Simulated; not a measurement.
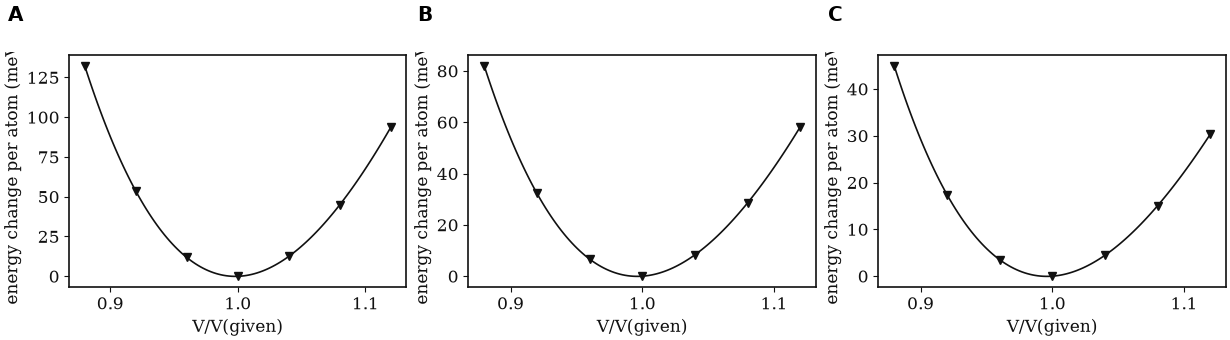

Each panel shows the energy change per atom against V/V(given) for one of these solids: Mo, Fd-3m (No. 227), 23.0 Å³/atom; Ni, Fd-3m (No. 227), 16.6 Å³/atom; Tl, P6/mmm (No. 191), 31.7 Å³/atom.

Computed with an electronic-structure code: plane-wave DFT, scalar-relativistic PAW made under PBE with cores redone for the functional, no dispersion; the given relaxed cell is scaled uniformly, energy at zero smearing counts from the unscaled cell, pressure at the given Fermi-Dirac smearing is positive in compression. Level: PBE, no spin polarisation.

Which panel belongs to which solid?

Answer. A is Mo (energy change per atom from 0 meV to 132 meV, V0 22.99 Å³/atom, B0 107 GPa); B is Ni (energy change per atom from 0.00 meV to 81.97 meV, V0 16.49 Å³/atom, B0 92.1 GPa); C is Tl (energy change per atom from 0.00 meV to 44.94 meV, V0 31.57 Å³/atom, B0 25.7 GPa).

For Ni, limits of the calculation: held non-magnetic: a magnetic state may lie lower.

Timing: 21 timed runs behind this (PBE equation of state; inputs of 2 to 3 atoms) took 2.8 to 9.8 s of wall time each (median 4.9 s), on one thread of Intel Xeon Platinum 8259CL (Skylake/Cascade Lake). The hosts were shared, so the times are rough. The program was a development build.
